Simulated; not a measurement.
# ScAs (rocksalt type): how the settings move a relaxation

Question: which choices in the input matter for ScAs (rocksalt type)?

Program: an electronic-structure code. Level of theory: reference: DFT, LDA, PAW with the program's default frozen-core files, scalar-relativistic. These are calculated values, not measurements.

3 further runs of the same task are left out: 2 that didn't finish, 1 set aside as unsound or not needed. Runs told in other sessions of the task aren't counted.

### 1 The starting structure

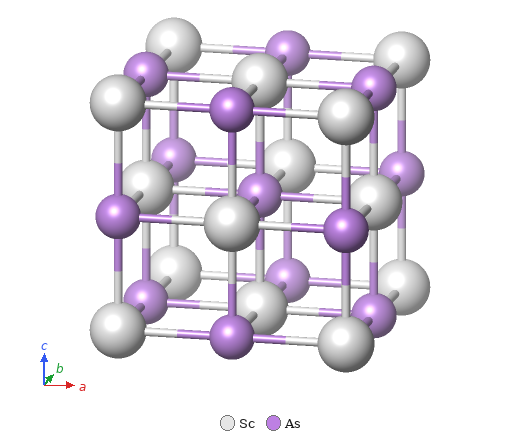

Start, viewed slightly off an axis; scandium white, arsenic purple. Atoms on the faces are drawn again on the opposite ones. The cell drawn here is the conventional one.

Coordinates:

```
CELL_PARAMETERS angstrom
0.00000 2.72670 2.72670
2.72670 0.00000 2.72670
2.72670 2.72670 0.00000
ATOMIC_POSITIONS crystal
Sc 0.00000 0.00000 0.00000
As 0.50000 0.50000 0.50000
```

### 2 Baseline

The input, input.yaml:

```yaml
crystal:
  lattice:
    - [0.0, 2.7266969016, 2.7266969016]
    - [2.7266969016, 0.0, 2.7266969016]
    - [2.7266969016, 2.7266969016, 0.0]
  atoms:
    - { symbol: Sc, position: [0.0, 0.0, 0.0] }
    - { symbol: As, position: [0.5, 0.5, 0.5] }
kpoints:
  mp_grid: { grid: [12, 12, 12] }
scf:
  occupations: { method: fermi_dirac, width: 0.08 }
hamiltonian:
  xc: lda
  pseudopotentials: { kind: paw }
output:
  forces: true
  stress: true
  write_density: true
  write_potential: true
  elf: true
  volumetric_format: npy
relax:
  f_tol: 0.005
  max_steps: 40
  cell: {}
```

The run is started by

```
$ dft run input.yaml --threads 1 --pin off --max-ram 2048MiB --backend cpu --events-out ev --progress --plain --runs-dir out
```

The main lines of its log:

```text
[...]
Basis set: ecut = 420 eV, 821 PW (Γ)
[...]
k-points: 72 of 1728
[...]
SCF iter   1: F=—  HF=-6865.588186 eV  |F-HF|=—  |Δ(HF+E_count)|=         —  Δρ=4.69e-3  dr2=4.67e-3  ethr=1.77e-3  ⟨swp⟩=4.8  Hψ=5105  notcnv=0
preconditioner: auto → Kerker (q_TF=auto, 2.534 Å⁻¹)  [metal: Δε(μ)=0.118 eV  Ē_g=6.821 eV  σ=0.080 eV  W_gap=0.34  n_scr=14 (ndim 8)  ℏωp=16.5 eV  f_vac=0.000  D(μ)=0.26/eV (n_scr^D=0)]
SCF iter   2: F=—  HF=-6865.586891 eV  |F-HF|=—  |Δ(HF+E_count)|=   1.30e-3  Δρ=2.48e-3  dr2=1.27e-3  ethr=1.79e-5  ⟨swp⟩=2.1  Hψ=2652  notcnv=0
[...]
relax step   1: F+E_penalty+E_count = -6865.58667925 eV  Δ(F+E_penalty+E_count) = +0.000e0 eV  max|allowed force component| = 1.298e-30 eV/Å  Δτ_max = 0.0000 Å  P = -4.902 GPa  Ω = 40.545 Å³  (7 SCF iters, dr2 threshold 1.00e-7 eV, accepted)
[...]
Basis set: ecut = 420 eV, 725 PW (Γ)
[...]
relax step   2: F+E_penalty+E_count = -6865.60331565 eV  Δ(F+E_penalty+E_count) = -1.664e-2 eV  max|allowed force component| = 7.560e-31 eV/Å  Δτ_max = 0.0000 Å  P = +4.199 GPa  Ω = 36.891 Å³  energy of the carried Pulay correction = +4.852e-4 eV  (6 SCF iters
[...]
Basis set: ecut = 420 eV, 749 PW (Γ)
[...]
relax step   3: F+E_penalty+E_count = -6865.62170140 eV  Δ(F+E_penalty+E_count) = -1.839e-2 eV  max|allowed force component| = 3.418e-30 eV/Å  Δτ_max = 0.0000 Å  P = -0.319 GPa  Ω = 38.492 Å³  energy of the carried Pulay correction = +2.671e-4 eV  (6 SCF iters
[...]
relax step   4: F+E_penalty+E_count = -6865.62184094 eV  Δ(F+E_penalty+E_count) = -1.395e-4 eV  max|allowed force component| = 1.841e-30 eV/Å  Δτ_max = 0.0000 Å  P = -0.018 GPa  Ω = 38.374 Å³  energy of the carried Pulay correction = +2.828e-4 eV  (4 SCF iters
[...]
SCF iter   5: F=—  HF=-6865.621586 eV  |F-HF|=—  |Δ(HF+E_count)|=  1.79e-10  Δρ=4.45e-7  dr2=5.74e-11  ethr=3.71e-12  ⟨swp⟩=2.0  Hψ=1835  notcnv=0
SCF iter   6: F=-6865.621586 eV  HF=-6865.621586 eV  |F-HF|=1.82e-12  |Δ(HF+E_count)|=  6.37e-12  Δρ=1.19e-7  dr2=5.76e-12  ethr=1.00e-12  ⟨swp⟩=4.8  Hψ=4563  notcnv=0
[...]
relax step   5: F+E_penalty+E_count = -6865.62158606 eV  Δ(F+E_penalty+E_count) = +2.549e-4 eV  max|allowed force component| = 1.052e-30 eV/Å  Δτ_max = 0.0000 Å  P = -0.022 GPa  Ω = 38.374 Å³  stress off target by 2.21e-2 GPa  SCF on the basis re-selected at t
[...]
SCF converged after 6 iterations
Free energy (F): -6865.621586 eV
[...]
E sigma→0 (E₀):  -6865.618600 eV
[...]
Fermi energy:    11.589637 eV
[...]
  P = ⅓ Tr σ = -0.0221 GPa (-0.221 kbar)
[...]
--- Relaxed structure (4 steps of the walk, 4 accepted, 1 SCFs on fresh bases) ---
[...]
```

Wall time 14 s (1 thread of Arm Neoverse V2, shared host); peak memory 0.35 GiB.

### 3 Changing settings: mp_grid.grid [6, 6, 6], dr2_threshold 1.0e-08

Edit input.yaml of step 2 so:

```diff
@@ -9,5 +9,6 @@
 kpoints:
-  mp_grid: { grid: [12, 12, 12] }
+  mp_grid: { grid: [6, 6, 6] }
 scf:
   occupations: { method: fermi_dirac, width: 0.08 }
+  convergence: { dr2_threshold: 1.0e-08 }
 hamiltonian:
```

The run is started by

```
$ dft run input.yaml --threads 1 --pin off --max-ram 2048MiB --backend cpu --events-out ev --progress --plain --runs-dir out
```

Output (excerpt; [...] marks lines left out):

```text
Warning: relax.cell: scf.convergence.dr2_threshold = 1e-8 eV is looser than the 2e-10 eV advised for a relaxation that steers and ends on the stress (1e-10 eV for each atom of the cell: 2). What an SCF threshold leaves in a stress goes as its square root, and in the free energy as the [...]
Pseudopotentials: kind: paw
Pseudopotential: Sc, paw, valence charge 11, recommended cutoff 420 eV (normal)
Pseudopotential: As, paw, valence charge 15, recommended cutoff 420 eV (normal)
Functional definition: SPW92
[...]
Crystal: 2 atoms, lattice volume = 40.545 Å³
Basis set: ecut = 420 eV, 821 PW (Γ)
Bands: 17, of which v1, the nominal top of the filled ones, is band 13 counted from 1 (12 counted from 0)
Symmetry: 48 space group operations
Space group: Fm-3m (ITA 225), of the structure as read, at distance tolerance 3.4e-5 Å
k-points: 16 of 216
[...]
SCF iter   1: F=—  HF=-6865.584381 eV  |F-HF|=—  |Δ(HF+E_count)|=         —  Δρ=4.69e-3  dr2=4.78e-3  ethr=1.77e-3  ⟨swp⟩=4.8  Hψ=1117  notcnv=0
[...]
relax step   1: F+E_penalty+E_count = -6865.58264411 eV  Δ(F+E_penalty+E_count) = +0.000e0 eV  max|allowed force component| = 1.249e-30 eV/Å  Δτ_max = 0.0000 Å  P = -4.876 GPa  Ω = 40.545 Å³  (6 SCF iters, accepted)
[...]
relax step   4: F+E_penalty+E_count = -6865.61764695 eV  Δ(F+E_penalty+E_count) = -1.418e-4 eV  max|allowed force component| = 1.019e-30 eV/Å  Δτ_max = 0.0000 Å  P = -0.019 GPa  Ω = 38.373 Å³  energy of the carried Pulay correction = +2.769e-4 eV  (6 SCF iters, accepted)
[...]
relax step   5: F+E_penalty+E_count = -6865.61737649 eV  Δ(F+E_penalty+E_count) = +2.705e-4 eV  max|allowed force component| = 6.245e-31 eV/Å  Δτ_max = 0.0000 Å  P = -0.022 GPa  Ω = 38.373 Å³  stress off target by 2.21e-2 GPa  SCF on the basis re-selected at this cell (its energy is not [...]
SCF converged after 6 iterations
Free energy (F): -6865.617376 eV
[...]
E sigma→0 (E₀):  -6865.612647 eV
Entropy (-TS):   -0.009459 eV (-4.729 meV/atom)
Fermi energy:    11.399426 eV
[...]
--- Forces (eV/Å), atoms counted from 1 ---
  atom   1  Sc    -0.00000000     0.00000000     0.00000000
  atom   2  As     0.00000000    -0.00000000    -0.00000000
[...]
--- Stress (GPa, compression-positive) ---
       -0.022138      -0.000000      -0.000000
       -0.000000      -0.022138      -0.000000
       -0.000000      -0.000000      -0.022138
  P = ⅓ Tr σ = -0.0221 GPa (-0.221 kbar)
--- Band table (eV; the first three rows and the last of 16) ---
  k-point 0: bands = ["-37.1885", "-23.1337", "-23.1337", "-23.1140", "-23.1140", "-23.1140", "-16.0819", "-16.0819", "-16.0819", "-0.2840", "12.5974", "12.5974", "12.5974", "12.7081", "12.7081", "12.7081", "13.1440"]
[...]
--- Relaxed structure (4 steps of the walk, 4 accepted, 1 SCFs on fresh bases) ---
  F+E_penalty+E_count = -6865.61737649 eV   max|allowed force component| = 6.245e-31 eV/Å   (the final SCF, on the basis selected at the relaxed cell)
  cell:  # Å, volume = 38.3731 Å³
    - [1.9103497879469267e-34, 2.67710751331946, 2.67710751331946]
    - [2.67710751331946, 3.438961397815604e-34, 2.67710751331946]
    - [2.67710751331946, 2.67710751331946, 6.623154193986428e-34]
  atoms:
    - { symbol: Sc, position: [1.1404180595030897e-35, -6.621782280987154e-36, -1.250781097519569e-35] }
    - { symbol: As, position: [0.5, 0.5, 0.5] }
```

Wall time 4.1 s (1 thread of Arm Neoverse V2, shared host); peak memory 0.3 GiB.

Changing the k-point mesh and convergence setting moves the energy by +2.1 meV/atom. The energy is not variational in the mesh, so the sign tells nothing. The other settings changed steer the path, not the converged energy, so the shift is the mesh's. Cost: 30 SCF cycles against 29, 4.1 s against 14 s.

### 4 Side by side

| run | ending | energy change | pressure (GPa) | gap (eV) | force (eV/Å) | cycles | time |
| --- | --- | --- | --- | --- | --- | --- | --- |
| reference | converged | 0 | 0.0 | 0.00 | 0.00 | 29 | 14 s |
| 1: mp_grid.grid [6, 6, 6], dr2_threshold 1.0e-08 | converged | +2.1 meV/atom | 0.0 | 0.00 | 0.00 | 30 | 4.1 s |

Changing the k-point mesh and convergence setting moves the energy by +2.1 meV/atom. Sampling errors of the energy have no fixed sign. The other settings changed steer the path, not the converged energy, so the shift is the mesh's. Cost: 30 SCF cycles against 29, 4.1 s against 14 s.
